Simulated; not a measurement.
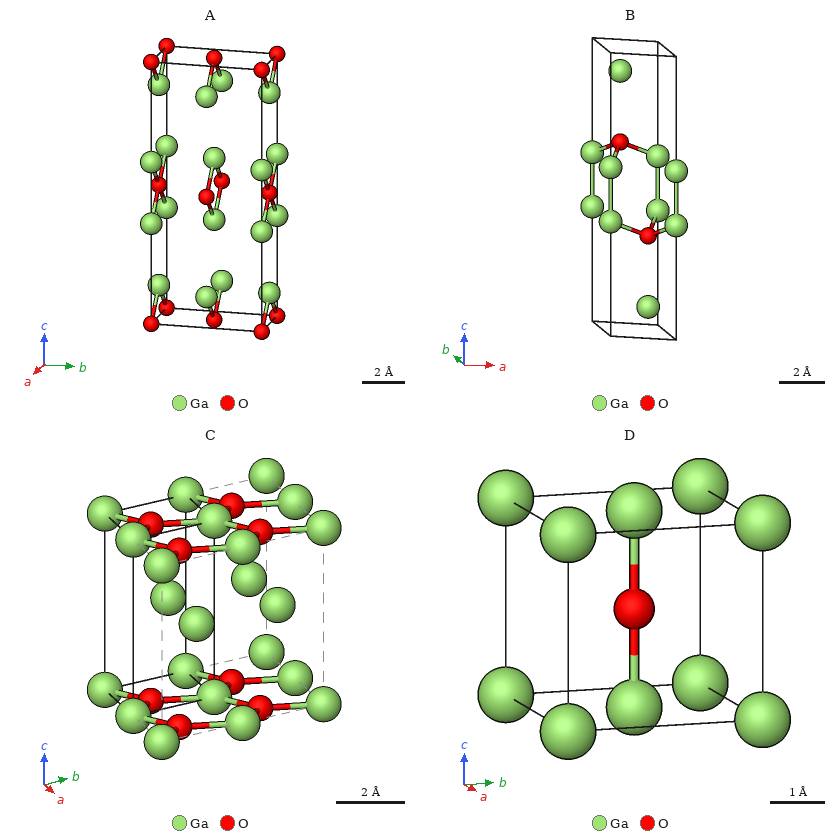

Four structures of Ga₂O, each relaxed to rest (conventional cells in solid outline, small ones repeated, each panel with its own scale). Method: DFT PBE, scalar-relativistic, plane waves, PAW, without spin polarisation.

Question: Name the structure in each panel.

Answer: A: 12 atoms a cell on a face-centred orthorhombic lattice, Fmmm; B: 6 atoms a cell on a primitive hexagonal lattice, P-3m1; C: 3 atoms a cell on a primitive hexagonal lattice, P-6m2; D: 3 atoms a cell on a primitive tetragonal lattice, P4/mmm.

Question: Which of these is lowest in energy, and how far above it do the others lie?

Answer: B, then A (+251 meV/atom), C (+376 meV/atom) and D (+560 meV/atom), energies at zero smearing.

Question: Collect the results in a table.

Answer:
| panel | structure | E − E(lowest) (meV/atom) | volume (Å³/atom) | gap (eV) |
| --- | --- | --- | --- | --- |
| B | P-3m1 | 0 | 17.8 | metal |
| A | Fmmm | 251 | 16.9 | metal |
| C | P-6m2 | 376 | 17.7 | metal |
| D | P4/mmm | 560 | 18.7 | metal |

Some of these may be structure types tried for this composition rather than known phases, and the most stable form need not be among them. Gaps are taken on the k-mesh, the band path or extra points of each run.

Time and hardware: 4 timed runs behind this (PBE cell relaxation; inputs of 3 to 6 atoms) needed 15 s to 2 min of wall time each, on 1 to 2 threads of AMD EPYC 9R45 (Zen 5) or Intel Xeon 6975P-C (Granite Rapids). The hosts were shared with other jobs. The program was a development build.
